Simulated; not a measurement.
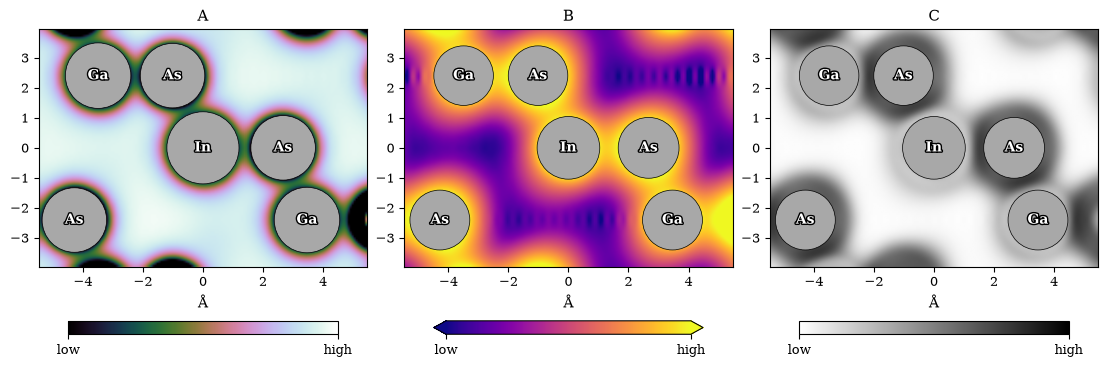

InGa₂As₃: 3 fields on the (110) plane of the conventional cell, with unlabelled colour scales. Grey discs cover the atomic cores.

Space group P3m1; a structure generated by program, which may or may not match a known phase.

Method: DFT PBE, scalar-relativistic, plane waves, PAW.

### The panels show electron localisation function, electrostatic potential energy of an electron and valence pseudo-density in some order. Assign them.

Panel A: electrostatic potential energy of an electron (low next to the atoms, rising into the space between them). Panel B: valence pseudo-density. Panel C: electron localisation function. From the grid: Ga–As (2.48 Å): ρ at the midpoint is about 0.48 e/Å³; the ELF peaks at about 0.80 between the atoms. In–As (2.61 Å): the density is about 0.42 e/Å³ at the midpoint; the ELF peaks at about 0.75 between the atoms.

Timing: the PBE cell relaxation behind this (6 atoms in its input) needed 4 min (wall time) on one thread of Arm Neoverse V2, with a peak memory of 0.65 GiB. The host was shared, and the program was a development build.
